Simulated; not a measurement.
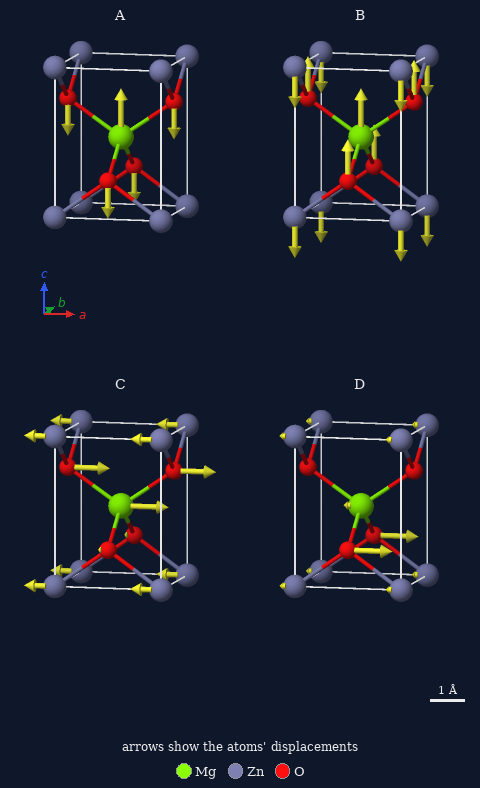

Four optical modes of solid MgZnO$_{2}$ (a generated structure) at the zone centre, in no order (one member of each degenerate set). Displacements are drawn as yellow arrows; their common scale and sign are arbitrary. The picture is a ball-and-stick view of the cell of the calculation, seen slightly off an axis.

Computed with DFT PBE, scalar-relativistic, plane waves, PAW. Settings: plane-wave cutoff 420 eV; k-point mesh 8 × 8 × 6; occupations fixed; no spin polarisation.

Frequencies are those without the non-analytic (LO–TO) term.

**Order them from the lowest to the highest frequency (imaginary ones first).**

C (180 cm⁻¹), B (312 cm⁻¹), D (392 cm⁻¹), A (453 cm⁻¹). C, E: All motion is along a; it mainly bends the Mg–O, O–Zn bonds; the kinetic energy is shared as Mg 40 %, Zn 37 %, O 23 %. B, B₂: The Mg and O sublattices move against the Zn sublattice, along c; the kinetic energy is shared as Zn 46 %, O 28 %, Mg 26 %. D, E: All motion is along a; it stretches the O–Zn bonds (2.01 Å); the kinetic energy is shared as O 85 %, Zn 10 %, Mg 5 %. A, B₂: The Zn atoms hardly move; the Mg sublattice moves against the O sublattice, along c; the kinetic energy is shared as Mg 54 %, O 46 %.

Time and hardware: the PBE phonon run behind this took 10 min on one thread of Intel Xeon at 2.7 GHz, with a peak memory of 1.1 GiB. Launch command: `dft run input.yaml --threads 1 --pin off --max-ram 2560MiB --backend cpu --events-out ev --progress --plain --runs-dir out`. The host was shared, so the time is rough. The program was a development build.
